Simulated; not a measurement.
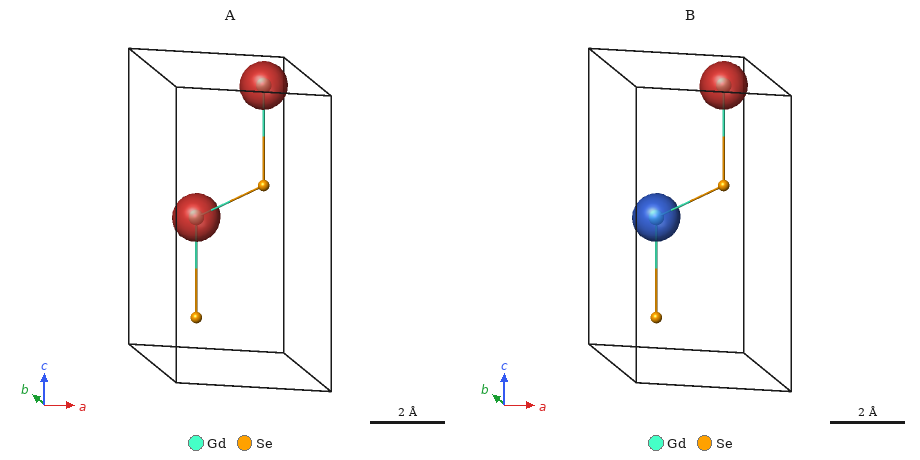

GdSe. Spin density of two self-consistent states of the same cell, at +1.5 (red) and −1.5 e/Å³ (blue).

Space group P6₃mc; started from the wurtzite prototype, which need not be the ambient phase; spin-polarised.

These are results of an electronic-structure code, DFT PBE, scalar-relativistic, plane waves, PAW, not measurements.

The density is the valence pseudo-density of a PAW calculation; it isn't the true density close to the nuclei.

```
CELL_PARAMETERS angstrom
4.33149 0.00000 0.00000
-2.16574 3.75118 0.00000
0.00000 0.00000 8.35150
ATOMIC_POSITIONS crystal
Gd 0.66667 0.33333 0.98181
Gd 0.33333 0.66667 0.48181
Se 0.66667 0.33333 0.64339
Se 0.33333 0.66667 0.14339
```

Question: Which magnetic state is the more stable, and how do they differ?

Answer: State A: parallel moments (a ferromagnetic arrangement) in this solution; Gd: +7.0 μB (×2) in one cell of 4 atoms. State B: antiferromagnetic in this solution, which needn't be the ground state, with nearest magnetic neighbours parallel and the sign changing further off; Gd: +6.9 μB and −6.9 μB in one cell of 4 atoms. State A lies lower by 15 meV per atom.

Of two timed runs behind this (inputs of 4 atoms), the shorter needed 1.7 min of wall time and the longer 3.8 min, on 2 threads of Arm Neoverse V2. For example: PBE single point, 1.7 min. The hosts were shared, so the times are rough. The program was a development build.
